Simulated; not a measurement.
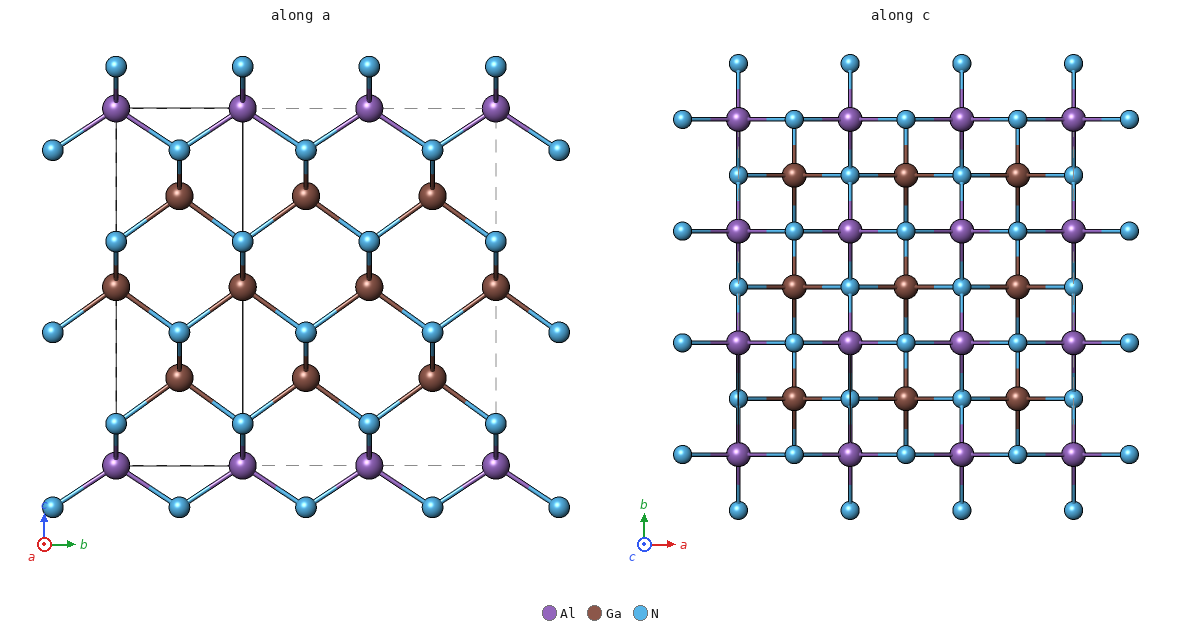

Drawn in the ball-and-stick manner and seen along the a axis and along the c axis. The picture spans 3×3×1 cells, one conventional unit cell being drawn with solid lines. Some atoms of the next cells are drawn as well.

AlGa3N4, space group P-4m2 (No. 115), a = 3.19 Å, b = 3.19 Å, c = 9.01 Å, α = 90.00°, β = 90.00°, γ = 90.00°.

All computed values are from DFT PBE, scalar-relativistic, plane waves, PAW. Settings: a 420 eV plane-wave basis, k-points on an 8×8×4 grid, no spin polarisation.

Is the electronic structure metallic or gapped?

A semiconductor at this level, with a gap of 2.05 eV on the k-mesh (the true edges may lie between mesh points, so the gap can be somewhat smaller).

How large is ε∞?

ε∞ averages 5.7.

Origin of the cell: a structure type filled with these elements by a generator (whether the compound takes this form wasn't checked). Earlier steps of the study may have refined or changed the cell and positions. It was run through an electronic-structure code as a DFT input.

Run time: the PBE phonon run behind this took 11 min (wall time) on one thread of AMD EPYC 9B45 (Zen 5), with a peak memory of 2 GiB. Launch command: `dft run input.yaml --threads 1 --pin off --max-ram 2560MiB --backend cpu --events-out ev --progress --plain --runs-dir out`. The host was shared, and the program was a development build.
